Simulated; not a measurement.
## ZnO: geometry relaxation (part 1 of 2)

System: ZnO (4 atoms in the cell).
Method: DFT, r2SCAN, plane waves, PAW, no spin polarisation.

The structure was built on a prototype by a generator. The geometry comes from this level: PBE.

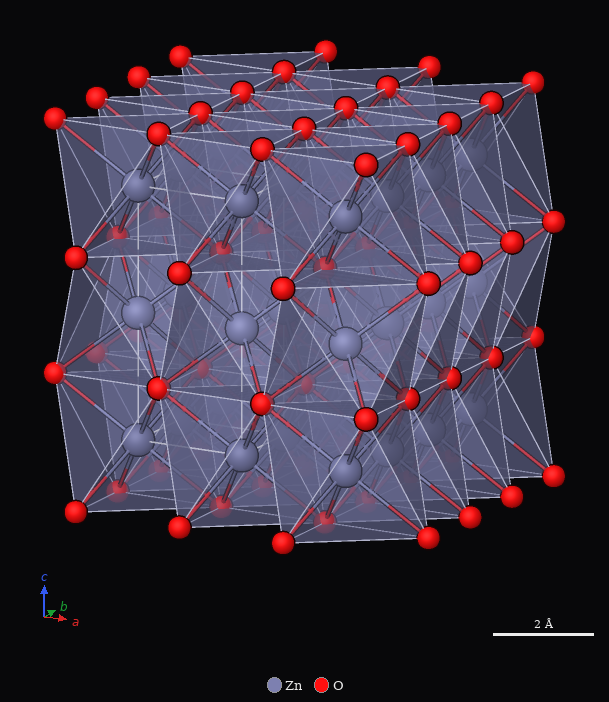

Figure 1. The starting structure (polyhedral view of the cell of the calculation, repeated 2 × 3 × 1, seen slightly off an axis; polyhedra are completed across the faces of the cell).

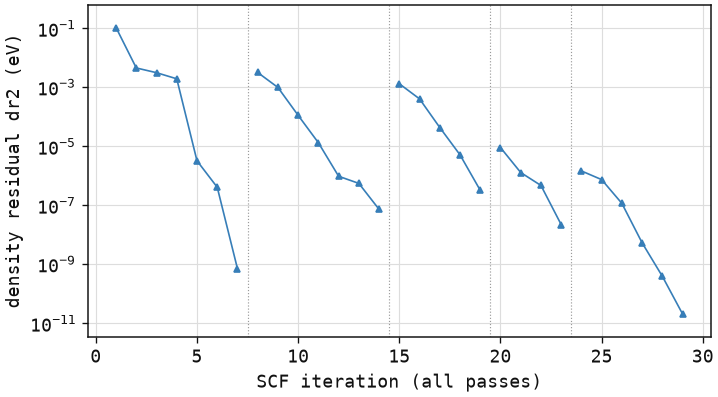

Figure 2. Convergence of the self-consistent field: density residual dr2 against the SCF iteration. The dotted lines part the SCF passes of the relaxation: geometry steps, rejected trials and re-solves on a re-selected basis. The 5 passes take 4 to 7 iterations each, 29 in all.

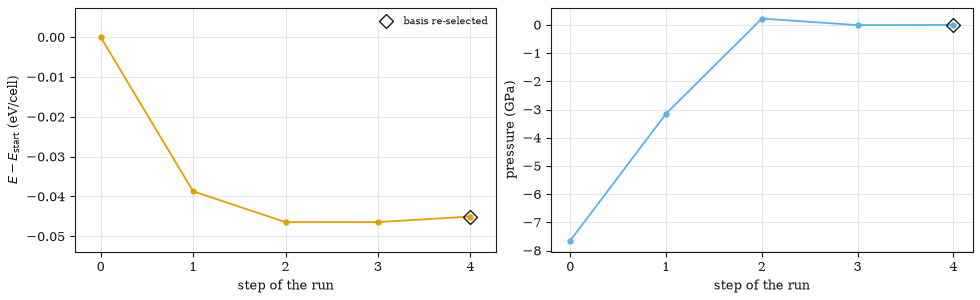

Figure 3. Progress of the relaxation, step by step (the first geometry is step 0 here and step 1 in the log).

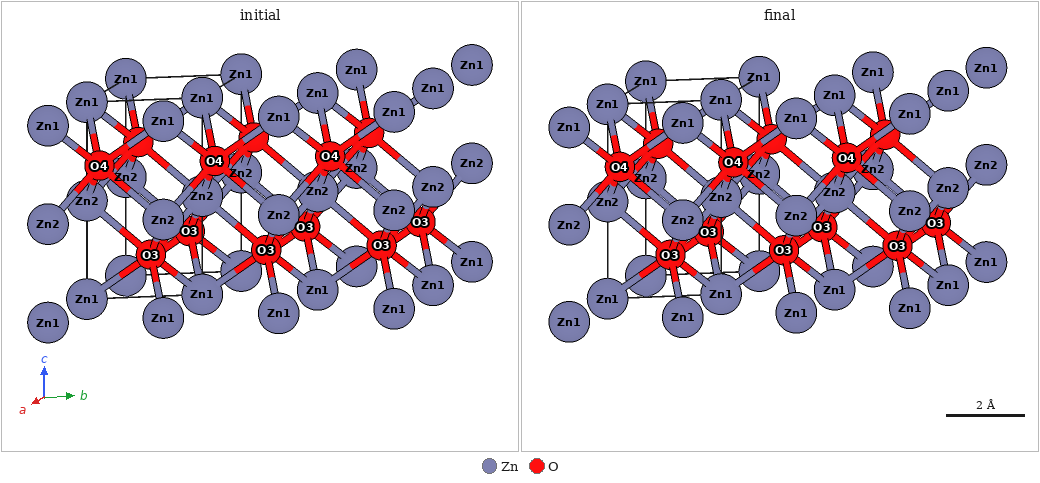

Figure 4. Before (left) and after (right) the relaxation, at one scale (ball-and-stick view of the cell of the calculation, repeated 2 × 3 × 1, seen slightly off an axis). After 3 geometry steps the energy has fallen by 46.4 meV per cell of the calculation. All forces vanish by symmetry, so only the cell relaxes. The pressure goes from −7.65 to 0.00 GPa. No atom moves by more than 0.005 Å relative to the cell. The drawn cell changes as follows: a = b 3.025 → 2.977 Å (−1.6 %), c 5.192 → 5.126 Å (−1.3 %); the volume changes by −4.4 %. Among the contacts that change: Zn1–O3 2.176 → 2.144 Å. The space group stays P6_3/mmc (No. 194). A last SCF at the same geometry on a re-selected plane-wave basis shifts the energy by +1.4 meV per cell of the calculation. (Atoms are counted from 1 in the order of the input.)

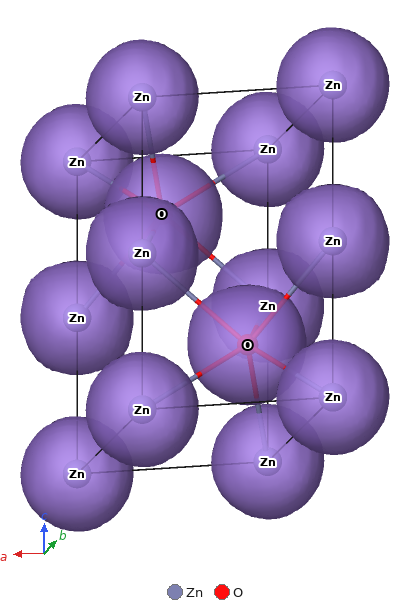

Figure 5. Isosurface of the valence electron density at 0.5 e/Å³ (purple), seen at an oblique angle. Sticks mark near contacts. The outline is the cell set on symmetry axes. At this value the density breaks into separate islands; it holds about 85 % of the electrons treated as valence. It is pinched off along the Zn–O (2.14 Å) contacts. On the grid the lowest density along these lines, outside the cores, is 0.4 e/Å³ (Zn–O, 2.14 Å). In a PAW calculation such maps are meaningful between the atoms, not at the nuclei.

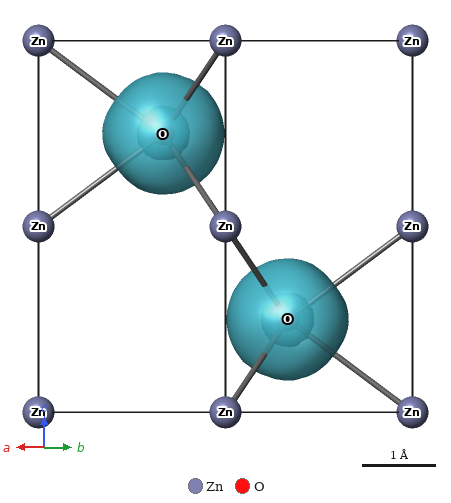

Figure 6. Isosurface of the ELF at 0.7 (cyan), seen along [110]. Only the valence region is drawn (cores and ρ < 0.01 e/Å³ removed). Sticks mark near contacts. The outline is the cell set on symmetry axes. Along the contacts the grid gives the following. Zn–O (2.14 Å): the ELF is about 0.15 at the midpoint.

These pictures come from the run below.

**Input**
```yaml
crystal:
  lattice:
    - [3.0251896613, 0.0, 0.0]
    - [-1.5125948307, 2.619891098, 0.0]
    - [0.0, 0.0, 5.1920976491]
  atoms:
    - { symbol: Zn, position: [0.0, 0.0, 0.0] }
    - { symbol: Zn, position: [0.0, 0.0, 0.5] }
    - { symbol: O, position: [0.3333333333, 0.6666666667, 0.25] }
    - { symbol: O, position: [0.6666666667, 0.3333333333, 0.75] }
kpoints:
  mp_grid: { grid: [12, 12, 4] }
hamiltonian:
  xc: r2scan
scf:
  occupations: { method: fermi_dirac, width: 0.02 }
relax:
  f_tol: 0.005
  cell: {}
output:
  write_density: true
  write_potential: true
  elf: true
  volumetric_format: npy
```

Launched with:
```bash
dft run input.yaml --threads 2 --pin off --max-ram 2211MiB --backend cpu --events-out ev --progress --plain --runs-dir out
```

**What the program printed**
```
Engine: dft, aarch64-unknown-linux-gnu
Pseudopotentials: kind: paw
Pseudopotential: Zn, paw, valence charge 12, recommended cutoff 500 eV (meta_gga), Zn.paw
Pseudopotential: O, paw, valence charge 6, recommended cutoff 500 eV (meta_gga), O.paw
Functional definition: r2SCAN
  parameter k0 = 0.174
  parameter k1 = 0.065
  parameter a1 = 4.9479
  exchange = r2scan_x(k0 = k0, k1 = k1, a1 = a1)
  correlation = r2scan_c
Crystal: 4 atoms, lattice volume = 41.151 Å³
Basis set: ecut = 500 eV, 1051 PW (Γ), exchange–correlation on 96×96×160 points (64 copies of the dense FFT grid, shifted against one another)
Bands: 22, of which v1, the nominal top of the filled ones, is band 18 counted from 1 (17 counted from 0)
Symmetry: 24 space group operations
Space group: P63/mmc (ITA 194), of the structure as read, at distance tolerance 3.5e-5 Å
k-points: 57 of 576
Non-local potential: Zn, projectors of the file, l = 0: 2, l = 1: 2, l = 2: 3, l = 3: 1
Non-local potential: O, projectors of the file, l = 0: 2, l = 1: 2, l = 2: 1
PAW form: soft (Blöchl's): semilocal exchange-correlation on the pseudo side does not see the compensation charge
PAW frozen core: Zn, regenerated for the run's functional (the file was generated under x = pbe(κ = 0.804, μ = 0.2195149727645171), c = pbe(β = 0.06672455060314922))
PAW frozen core: O, regenerated for the run's functional (the file was generated under x = pbe(κ = 0.804, μ = 0.2195149727645171), c = pbe(β = 0.06672455060314922))
PAW one-centre angular grid: Zn, 590 points (default); XC on 261 of its mesh's 2673 points in the sphere
PAW one-centre angular grid: O, 302 points (default); XC on 160 Gauss nodes
Initial density: superposition of atomic densities (neutral atoms: chi_scale 0, normalization atom), corrected by the library's trained network
Initial wavefunctions: pseudopotential atomic-orbital guess
Functional: x = r2scan, c = r2scan; τ floored in thin density (d = 2e-4 eV/Å³)
SCF iter   1: F=—  HF=-7789.008485 eV  |F-HF|=—  |Δ(HF+E_count)|=         —  Δρ=2.27e-2  dr2=1.05e-1  dr2_τ=8.17e-2  ethr=1.77e-3  ⟨swp⟩=5.6  Hψ=5445  notcnv=0
preconditioner: auto → none  [insulator: Δε(μ)=1.207 eV  Ē_g=14.120 eV  σ=0.020 eV  W_gap=1.00  n_scr=10 (ndim 8)  ℏωp=34.7 eV  f_vac=0.000  D(μ)=0.00/eV (n_scr^D=0)  ε∞_Penn≈7.1]
SCF iter   2: F=—  HF=-7789.025713 eV  |F-HF|=—  |Δ(HF+E_count)|=   1.72e-2  Δρ=4.43e-3  dr2=4.50e-3  dr2_τ=1.01e-3  ethr=2.91e-4  ⟨swp⟩=2.4  Hψ=2881  notcnv=0
SCF iter   3: F=—  HF=-7789.022913 eV  |F-HF|=—  |Δ(HF+E_count)|=   2.80e-3  Δρ=4.49e-3  dr2=3.11e-3  dr2_τ=2.05e-4  ethr=1.25e-5  ⟨swp⟩=2.1  Hψ=2399  notcnv=0
SCF iter   4: F=—  HF=-7789.023136 eV  |F-HF|=—  |Δ(HF+E_count)|=   2.24e-4  Δρ=2.22e-3  dr2=1.93e-3  dr2_τ=1.77e-4  ethr=8.63e-6  ⟨swp⟩=2.6  Hψ=2416  notcnv=0
SCF iter   5: F=—  HF=-7789.022669 eV  |F-HF|=—  |Δ(HF+E_count)|=   4.67e-4  Δρ=1.18e-4  dr2=3.20e-6  dr2_τ=1.13e-6  ethr=5.37e-6  ⟨swp⟩=2.2  Hψ=2125  notcnv=0
SCF iter   6: F=—  HF=-7789.022667 eV  |F-HF|=—  |Δ(HF+E_count)|=   1.90e-6  Δρ=4.49e-5  dr2=4.06e-7  dr2_τ=3.14e-8  ethr=8.89e-9  ⟨swp⟩=2.1  Hψ=2321  notcnv=0
SCF iter   7: F=-7789.022667 eV  HF=-7789.022667 eV  |F-HF|=2.98e-10  |Δ(HF+E_count)|=   1.06e-8  Δρ=1.72e-6  dr2=7.03e-10  dr2_τ=2.01e-10  ethr=2.78e-10  ⟨swp⟩=8.4  Hψ=8496  notcnv=0
SCF 1 converged in 7 iterations: F = -7789.022667 eV  dr2 = 7.03e-10
  greatest PAW one-centre occupation: 0.992 electrons in one spin orbital (limit 2), on the Zn atom at site 1 (counted from 0), in its partial waves of l = 2
relax step   1: F+E_penalty+E_count = -7789.02266737 eV  Δ(F+E_penalty+E_count) = +0.000e0 eV  max|allowed force component| = 3.701e-17 eV/Å  Δτ_max = 0.0000 Å  P = -7.646 GPa  Ω = 41.151 Å³  (7 SCF iters, dr2 threshold 1.00e-7 eV, accepted)
Crystal: 4 atoms, lattice volume = 40.010 Å³
Initial density: handed on by an earlier stage of this run
Initial wavefunctions: those handed on with the density
iter 1 solved again at ethr=8.87e-6 eV; its pass at ethr=3.10e-3 eV (dr2=3.19e-3 eV) is discarded
SCF iter   1: F=—  HF=-7789.049386 eV  |F-HF|=—  |Δ(HF+E_count)|=         —  Δρ=3.20e-3  dr2=3.16e-3  dr2_τ=1.05e-2  ethr=8.87e-6  ⟨swp⟩=1.9  Hψ=6769  notcnv=0
preconditioner: auto → none  [insulator: Δε(μ)=1.256 eV  Ē_g=14.223 eV  σ=0.020 eV  W_gap=1.00  n_scr=10 (ndim 8)  ℏωp=35.2 eV  f_vac=0.000  D(μ)=0.00/eV (n_scr^D=0)  ε∞_Penn≈7.1]
SCF iter   2: F=—  HF=-7789.061649 eV  |F-HF|=—  |Δ(HF+E_count)|=   1.23e-2  Δρ=1.78e-3  dr2=9.82e-4  dr2_τ=6.00e-5  ethr=8.77e-6  ⟨swp⟩=2.0  Hψ=2508  notcnv=0
SCF iter   3: F=—  HF=-7789.061370 eV  |F-HF|=—  |Δ(HF+E_count)|=   2.79e-4  Δρ=6.81e-4  dr2=1.11e-4  dr2_τ=2.52e-5  ethr=2.73e-6  ⟨swp⟩=2.0  Hψ=2401  notcnv=0
SCF iter   4: F=—  HF=-7789.061372 eV  |F-HF|=—  |Δ(HF+E_count)|=   1.90e-6  Δρ=2.54e-4  dr2=1.31e-5  dr2_τ=1.09e-6  ethr=3.08e-7  ⟨swp⟩=2.5  Hψ=2143  notcnv=0
SCF iter   5: F=—  HF=-7789.061378 eV  |F-HF|=—  |Δ(HF+E_count)|=   5.84e-6  Δρ=8.08e-5  dr2=9.57e-7  dr2_τ=1.37e-7  ethr=3.65e-8  ⟨swp⟩=2.2  Hψ=2075  notcnv=0
SCF iter   6: F=—  HF=-7789.061378 eV  |F-HF|=—  |Δ(HF+E_count)|=   5.97e-7  Δρ=3.78e-5  dr2=5.48e-7  dr2_τ=4.26e-8  ethr=1.11e-9  ⟨swp⟩=9.0  Hψ=9079  notcnv=0
SCF iter   7: F=-7789.061378 eV  HF=-7789.061378 eV  |F-HF|=5.65e-8  |Δ(HF+E_count)|=   1.11e-7  Δρ=1.37e-5  dr2=7.21e-8  dr2_τ=1.92e-9  ethr=1.11e-9  ⟨swp⟩=7.9  Hψ=7886  notcnv=0
SCF 2 converged in 7 iterations: F = -7789.061378 eV  dr2 = 7.21e-8
relax step   2: F+E_penalty+E_count = -7789.06137829 eV  Δ(F+E_penalty+E_count) = -3.871e-2 eV  max|allowed force component| = 1.180e-16 eV/Å  Δτ_max = 0.0000 Å  P = -3.151 GPa  Ω = 40.010 Å³  energy of the carried Pulay correction = +8.497e-4 eV  (7 SCF iters, dr2 threshold 4.00e-7 eV, accepted)
Crystal: 4 atoms, lattice volume = 39.286 Å³
Basis set: ecut = 500 eV, 1015 PW (Γ), exchange–correlation on 96×96×160 points (64 copies of the dense FFT grid, shifted against one another)
iter 1 solved again at ethr=3.49e-6 eV; its pass at ethr=3.10e-3 eV (dr2=1.26e-3 eV) is discarded
SCF iter   1: F=—  HF=-7789.063940 eV  |F-HF|=—  |Δ(HF+E_count)|=         —  Δρ=2.04e-3  dr2=1.31e-3  dr2_τ=4.56e-3  ethr=3.49e-6  ⟨swp⟩=1.2  Hψ=6436  notcnv=0
preconditioner: auto → none  [insulator: Δε(μ)=1.362 eV  Ē_g=14.372 eV  σ=0.020 eV  W_gap=1.00  n_scr=10 (ndim 8)  ℏωp=35.5 eV  f_vac=0.000  D(μ)=0.00/eV (n_scr^D=0)  ε∞_Penn≈7.1]
SCF iter   2: F=—  HF=-7789.069197 eV  |F-HF|=—  |Δ(HF+E_count)|=   5.26e-3  Δρ=1.15e-3  dr2=4.02e-4  dr2_τ=2.38e-5  ethr=3.49e-6  ⟨swp⟩=2.0  Hψ=2508  notcnv=0
SCF iter   3: F=—  HF=-7789.069085 eV  |F-HF|=—  |Δ(HF+E_count)|=   1.12e-4  Δρ=4.12e-4  dr2=4.30e-5  dr2_τ=1.02e-5  ethr=1.12e-6  ⟨swp⟩=2.0  Hψ=2357  notcnv=0
SCF iter   4: F=—  HF=-7789.069088 eV  |F-HF|=—  |Δ(HF+E_count)|=   3.30e-6  Δρ=1.54e-4  dr2=5.09e-6  dr2_τ=4.07e-7  ethr=1.19e-7  ⟨swp⟩=2.6  Hψ=2136  notcnv=0
SCF iter   5: F=-7789.069091 eV  HF=-7789.069091 eV  |F-HF|=7.04e-8  |Δ(HF+E_count)|=   2.71e-6  Δρ=4.78e-5  dr2=3.19e-7  dr2_τ=4.65e-8  ethr=1.11e-9  ⟨swp⟩=6.9  Hψ=9233  notcnv=0
SCF 3 converged in 5 iterations: F = -7789.069091 eV  dr2 = 3.19e-7
  greatest PAW one-centre occupation: 0.993 electrons in one spin orbital (limit 2), on the Zn atom at site 0 (counted from 0), in its partial waves of l = 2
relax step   3: F+E_penalty+E_count = -7789.06909127 eV  Δ(F+E_penalty+E_count) = -7.713e-3 eV  max|allowed force component| = 8.095e-17 eV/Å  Δτ_max = 0.0000 Å  P = +0.222 GPa  Ω = 39.286 Å³  energy of the carried Pulay correction = +1.398e-3 eV  (5 SCF iters, dr2 threshold 4.00e-7 eV, accepted)
Crystal: 4 atoms, lattice volume = 39.336 Å³
iter 1 solved again at ethr=2.48e-8 eV; its pass at ethr=3.10e-3 eV (dr2=8.94e-6 eV) is discarded
```

Time and hardware: the r2SCAN relaxation behind this (4 atoms in its input) took 18 s of wall time on 2 threads of Arm Neoverse V1, with a peak memory of 0.47 GiB. The host was shared, so the time is rough. The program was a development build.
